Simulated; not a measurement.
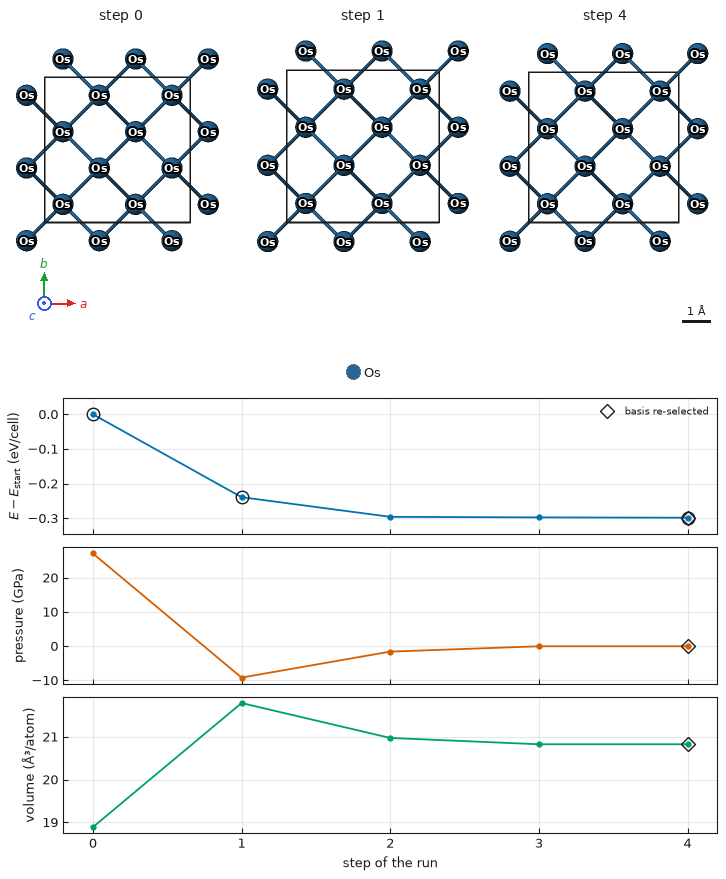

Frames of a relaxation of a crystal of Os (a generated structure, set up in Fd-3m), marked on the history of the run. Style: ball-and-stick. Shown: the conventional cell (4 times the calculation's cell), along the c axis. Lengths and directions refer to the drawn axes.

Phase: diamond.

These are results of DFT, PBEsol, plane waves (420 eV) with PAW, scalar-relativistic, not measurements. (plane-wave cutoff 420 eV; k-point mesh 10 × 10 × 10; occupations fermi dirac; smearing width 0.1 eV; no spin polarisation; cell and atoms relaxed; force threshold 0.01 eV/Å; at most 60 steps)

Question: Describe the path.

Answer: The atoms keep their places relative to the cell (all moves are under 0.005 Å). The volume changes by +10.2 %, with a = b = c 5.326 → 5.502 Å (+3.3 %). Near-neighbour distances that change, for instance: Os–Os 2.306 → 2.383 Å. The space group stays Fd-3m (No. 227). Over 3 accepted moves (4 points after the start) the energy falls by 0.298 eV per cell of the calculation. All forces vanish by symmetry, so only the cell relaxes. Pressure: 27.06 GPa at the start and −0.05 GPa at the end. At 1 point the geometry stayed and the basis and grid were re-selected for the new cell (energy shift of 0.9 meV per cell of the calculation at most each time). The program noted that a PAW file was made for another functional than the run's. The run took 2.9 s on 2 threads of Intel(R) Xeon(R) Platinum 8488C (Sapphire Rapids), on a shared host, peak memory 0.4 GiB. Energy changes below include the shifts from bases selected anew. From step 0 to 1: volume +15.3 %, energy −0.239 eV per cell of the calculation. From step 1 to 4: volume −4.4 %, energy −59.2 meV per cell of the calculation.

| step | E − E(0), meV/atom | pressure, GPa | volume, Å³/atom | note |
| --- | --- | --- | --- | --- |
| 0 | 0.00 | 27.06 | 18.888 |  |
| 1 | -119.58 | -9.19 | 21.788 |  |
| 2 | -147.95 | -1.60 | 20.972 |  |
| 3 | -148.75 | -0.05 | 20.824 |  |
| 4 | -149.19 | -0.05 | 20.824 | same geometry, new basis |
